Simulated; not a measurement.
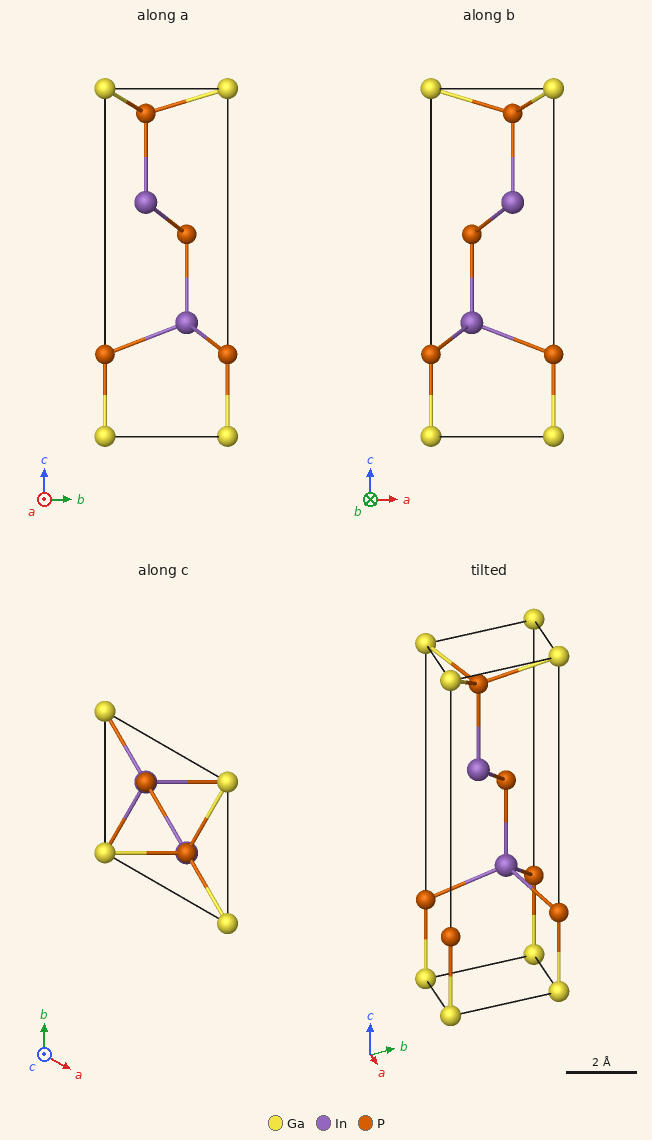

A ball-and-stick rendering, viewed along the a axis, along the b axis, along the c axis and slightly off an axis. The frame is the conventional unit cell; atoms at its boundary are shown with their periodic copies.

Lattice parameters: a = 4.0706 Å, b = 4.0706 Å, c = 9.9997 Å, α = 90.000°, β = 90.000°, γ = 120.000°.

**Give the atomic positions as a CIF in P1 with every atom of the cell, with free fractional coordinates to two decimals.**

```cif
data_structure
_symmetry_space_group_name_H-M 'P 1'
_symmetry_Int_Tables_number 1
_cell_length_a 4.0706
_cell_length_b 4.0706
_cell_length_c 9.9997
_cell_angle_alpha 90.000
_cell_angle_beta 90.000
_cell_angle_gamma 120.000
_cell_volume 143.49
loop_
_atom_site_label
_atom_site_type_symbol
_atom_site_fract_x
_atom_site_fract_y
_atom_site_fract_z
_atom_site_occupancy
Ga1 Ga 0.00 0.00 0.00 1
In1 In 0.6667 0.3333 0.67 1
In2 In 0.3333 0.6667 0.33 1
P1 P 0.6667 0.3333 0.93 1
P2 P 0.3333 0.6667 0.58 1
P3 P 0.00 0.00 0.24 1
```

Starting structure: a structure type filled with these elements by a generator (whether the compound takes this form wasn't checked). Earlier steps of the study, as a rule a relaxation of our own, may have changed the cell and positions, so they can lie some per cent off the listed ones. It was run through an electronic-structure code as a DFT input.

Timing: the run behind this (6 atoms in its input) needed 80 s of wall time on 4 threads of Arm Neoverse V2, with a peak memory of 1.7 GiB. Command: `dft run input.yaml --threads 4 --pin off --max-ram 6451MiB --backend cpu --events-out ev --progress --plain --runs-dir out`. The host was shared, and the program was a development build.
